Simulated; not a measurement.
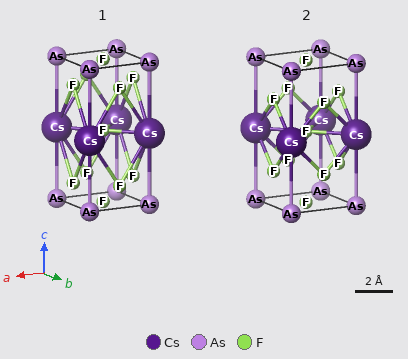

Two geometries of solid CsAsF6 (built on the TiAlNi6-123 type type), drawn at one scale. One is the start of a relaxation, the other its converged end. Style: ball-and-stick. Shown: the cell of the calculation, from a free direction.

These are results of an electronic-structure code, DFT, PBEsol, plane waves, PAW, not measurements. Settings: plane-wave cutoff 420 eV; k-point mesh 6 × 6 × 4; occupations fermi dirac; smearing width 0.03 eV; no spin polarisation; cell and atoms relaxed; force threshold 0.01 eV/Å; at most 120 steps.

Which one is relaxed?

Answer. Structure 1 is the relaxed one. Over 10 accepted moves (13 points after the start) the energy falls by 594 meV per atom. Largest force component: 1.5 eV/Å at the start, 0.00066 eV/Å at the end. The pressure goes from −11.54 to −0.02 GPa. The SCF was repeated 3 times at an unchanged geometry on a basis and grid sized afresh for the cell, which shifted the energy by 3.1 meV per atom at most. The largest moves relative to the cell, 0.74 Å, are those of F atoms. Cs and As stay in place. The drawn cell changes as follows: a = b 4.091 → 3.773 Å (−7.8 %), c 8.068 → 8.077 Å (+0.1 %); the volume changes by −14.9 %. Among the contacts that change: As–F 2.855 → 2.266 Å, Cs–F 2.890 → 3.363 Å, Cs–F 2.893 → 2.668 Å, As–Cs 4.034 → 4.039 Å. Bond angles that change, for instance: Cs–F–Cs 90.1° → 68.2°. The space group stays P4/mmm (No. 123). Cost: 37 s on 4 threads of Arm Neoverse V2 (shared host), peak memory 0.55 GiB.
